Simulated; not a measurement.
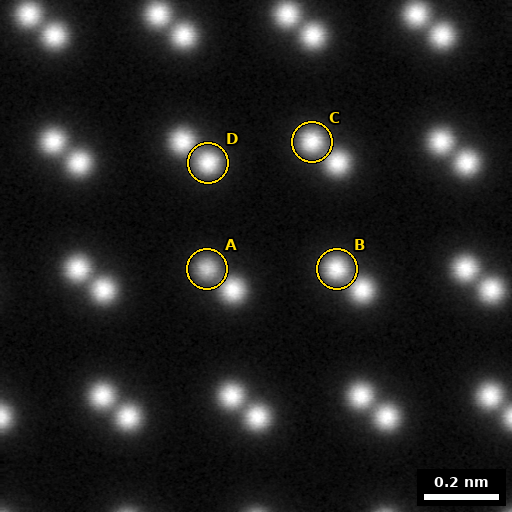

Z-contrast image of Ba (P6_3/mmc, No. 194) along [211]. Simulated incoherent Z contrast: every atom adds Z^1.7 spread by a probe of 0.50 Å full width; channelling and multiple scattering are left out. The probe carries 25 % of its weight in a tail 2.5 times as wide. The display is stretched by a gamma of 0.65; percentages refer to the linear signal. Shot noise and a slight drift were added.

The sample is 3 repeats (32.6 Å) thick. One point defect was put into the perfect crystal, without relaxing the atoms around it. Brightness is counted from the darkest point of the image. Host structure: coordinates from a relaxation at fixed volume with the program, DFT r2SCAN, scalar-relativistic, plane waves, PAW; the starting structure was generated, so it need not be a known form of this composition.

Which ringed column holds the defect, and does it scatter more or less than its equals?

Answer. A; it scatters less. The column holds 3 atoms (Ba) through the sample, and one Ba atom is missing, so its peak drops to about 65 % of that of its equals.

The r2SCAN fixed-volume relaxation behind this (2 atoms in its input) took 26 s on 2 threads (processor not recorded). The program was a development build.
